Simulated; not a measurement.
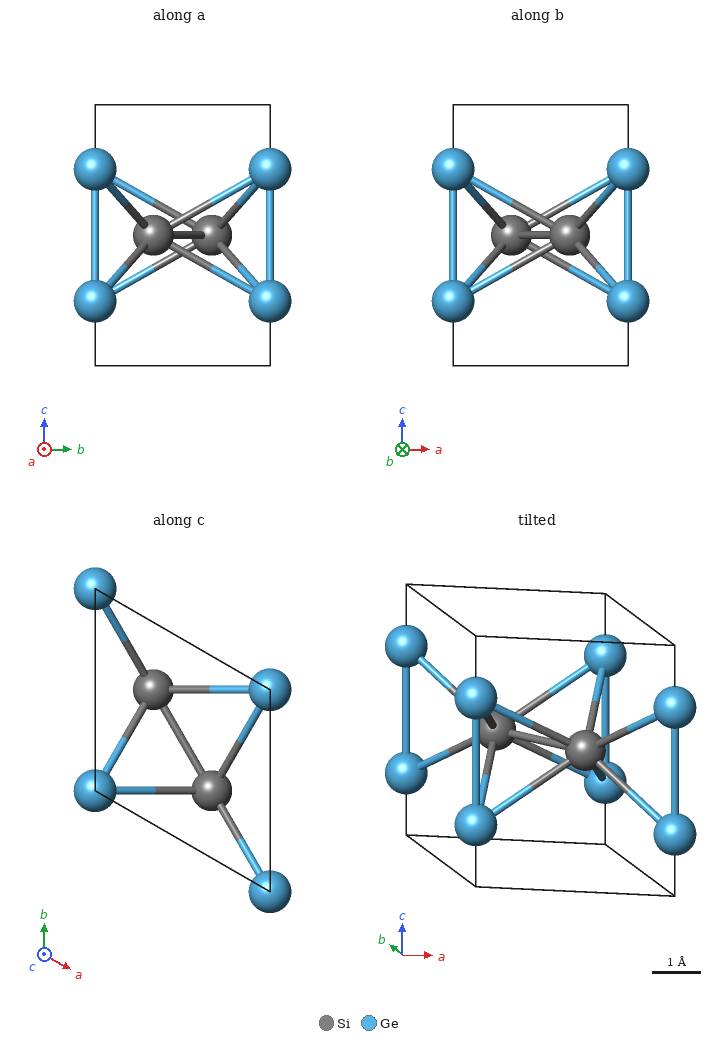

Ball-and-stick representation of a periodic structure, projected along the a axis, along the b axis, along the c axis and slightly off an axis. The wireframe shows the conventional unit cell.

Lattice parameters: a = 4.2728 Å, b = 4.2728 Å, c = 5.5141 Å, α = 90.000°, β = 90.000°, γ = 120.000°.

> Give the structure in the form of a CIF in P1 with every atom of the cell, with free fractional coordinates to two decimals.

```cif
data_structure
_symmetry_space_group_name_H-M 'P 1'
_symmetry_Int_Tables_number 1
_cell_length_a 4.2728
_cell_length_b 4.2728
_cell_length_c 5.5141
_cell_angle_alpha 90.000
_cell_angle_beta 90.000
_cell_angle_gamma 120.000
_cell_volume 87.18
loop_
_atom_site_label
_atom_site_type_symbol
_atom_site_fract_x
_atom_site_fract_y
_atom_site_fract_z
_atom_site_occupancy
Si1 Si 0.3333 0.6667 0.50 1
Si2 Si 0.6667 0.3333 0.50 1
Ge1 Ge 0.00 0.00 0.75 1
Ge2 Ge 0.00 0.00 0.25 1
```

Provenance: a random cell made by a generator, so it need not be a real form of the compound. The final geometry of a relaxation with the program, DFT PBE, scalar-relativistic, plane waves, PAW is shown.

A run of the PBE cell relaxation behind this (4 atoms in its input) took 2.1 min on one thread of Arm Neoverse V1, with a peak memory of 0.47 GiB. Launch command: `dft run input.yaml --threads 1 --pin off --max-ram 2560MiB --backend cpu --events-out ev --progress --plain --runs-dir out`. The host was shared, so the time is rough. The program was a development build.
